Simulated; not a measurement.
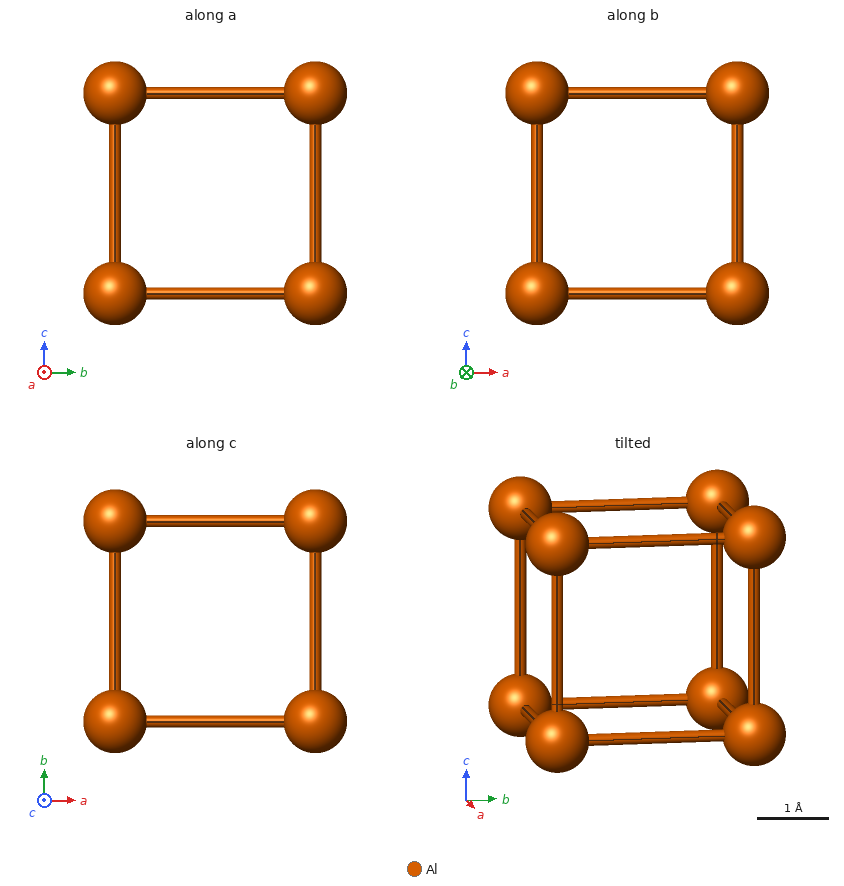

The image is a ball-and-stick drawing of a crystal, viewed along the a axis, along the b axis, along the c axis and slightly off an axis. One conventional unit cell is outlined, and atoms on its boundary appear in each equivalent place.

Lattice parameters: a = 2.8605 Å, b = 2.8605 Å, c = 2.8605 Å, α = 90.000°, β = 90.000°, γ = 90.000°.

Set out the cell and atoms as a CIF in P1 with every atom of the cell.

```cif
data_structure
_symmetry_space_group_name_H-M 'P 1'
_symmetry_Int_Tables_number 1
_cell_length_a 2.8605
_cell_length_b 2.8605
_cell_length_c 2.8605
_cell_angle_alpha 90.000
_cell_angle_beta 90.000
_cell_angle_gamma 90.000
_cell_volume 23.41
loop_
_atom_site_label
_atom_site_type_symbol
_atom_site_fract_x
_atom_site_fract_y
_atom_site_fract_z
_atom_site_occupancy
Al1 Al 0.0000 0.0000 0.0000 1
```

The initial geometry was a structure type filled with this element by a generator (whether the element takes this form wasn't checked). Earlier steps of the study may have refined or changed the cell and positions. It was run through an electronic-structure code as a DFT input.

Timing: the BLYP equation of state behind this took 0.58 s (wall time) on 2 threads of Arm Neoverse V1. The host was shared, and the program was a development build.
